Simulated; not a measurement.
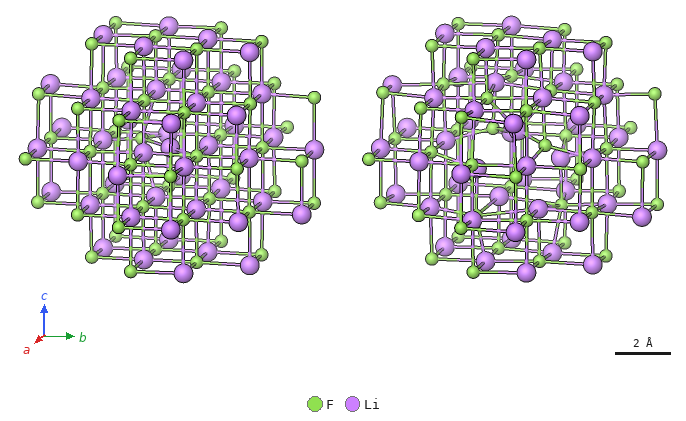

Two geometries of a defect cell of composition F₃₂Li₃₃ (cell charge −1), drawn at one scale. One is the start of a relaxation, the other its converged end. A ball-and-stick model of the atoms within 5.8 Å of the atom that moves most (axes of the cell of the calculation (origin shifted)), seen slightly off an axis.

Theory: DFT, PBEsol, PAW, plane waves. Settings: plane-wave cutoff 420 eV; k-point mesh 1 × 1 × 1; mesh shifted by (0.25, 0.25, 0.25); no spin polarisation; atoms relaxed in a fixed cell; force threshold 0.03 eV/Å; at most 80 steps.

Q: Which one is relaxed?

A: The right one is the relaxed one. The energy falls by 7.715 eV per cell of the calculation in 10 geometry steps. The largest force component goes from 7.1 to 0.011 eV/Å. The atom that moves furthest is a Li atom (0.79 Å along [1 1 3]). By element the largest moves are Li 0.79 Å, F 0.75 Å. The lattice vectors keep their values. Among the contacts that change: Li–Li 2.251 → 3.039 Å, F–Li 1.958 → 2.738 Å, F–Li 2.010 → 2.765 Å, Li–Li 1.466 → 2.192 Å. New near contacts form, among them: F–Li (2.46 → 1.93 Å), F–Li (2.49 → 1.94 Å). Near contacts open, among them: F–Li (1.96 → 2.64 Å), F–Li (1.96 → 2.74 Å), F–Li (2.00 → 2.61 Å), F–Li (2.01 → 2.77 Å). Among the angles between lasting bonds that change: Li–F–Li 149.5° → 104.2°, F–Li–F 152.9° → 178.7°, F–Li–F 59.1° → 81.7°. The run took 6.3 s on 1 × NVIDIA GB200 with 8 threads of Arm Neoverse-V2, peak memory 1.6 GiB.

Limits of the set-up: the periodic images lie only 8.0 Å apart, so the values are limited by the cell's size; the cell is charged, on a uniform background, and energies carry no finite-size correction.
